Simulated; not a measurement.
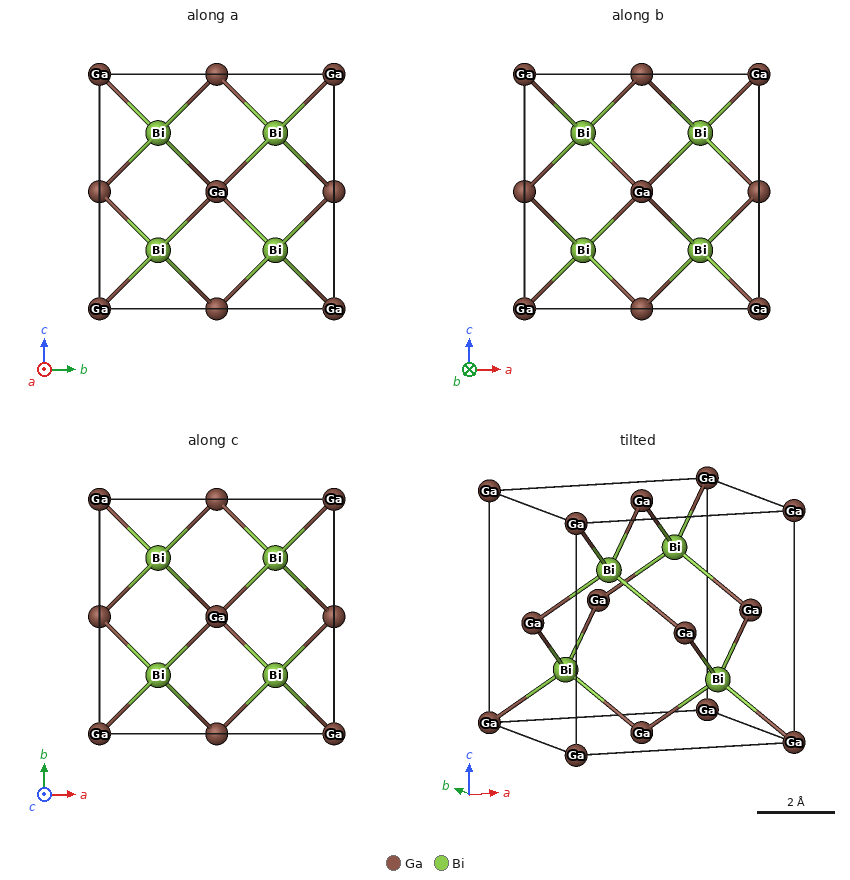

The figure gives a ball-and-stick picture of the atoms, viewed along the a axis, along the b axis, along the c axis and slightly off an axis. The wireframe shows the conventional unit cell.

Lattice parameters: a = 6.165 Å, b = 6.165 Å, c = 6.165 Å, α = 90.00°, β = 90.00°, γ = 90.00°.

Q: Write down what is shown as a table of Wyckoff sites.

A: Space group F-43m (No. 216).
```tsv
atom	site	x	y	z
Ga	4a	0.0000	0.0000	0.0000
Bi	4d	0.2500	0.2500	0.7500
```

The model was built from a structure type filled with these elements by a generator (whether the compound takes this form wasn't checked). Earlier steps of the study, as a rule a relaxation of our own, may have changed the cell and positions, so they can lie some per cent off the listed ones. It was run through an electronic-structure code as a DFT input.

Cost: the LDA single point behind this (2 atoms in its input) needed 9.8 s (wall time) on one thread of AMD EPYC 7R43 (Zen 3), with a peak memory of 0.41 GiB. The host was shared, so the time is rough. The program was a development build.
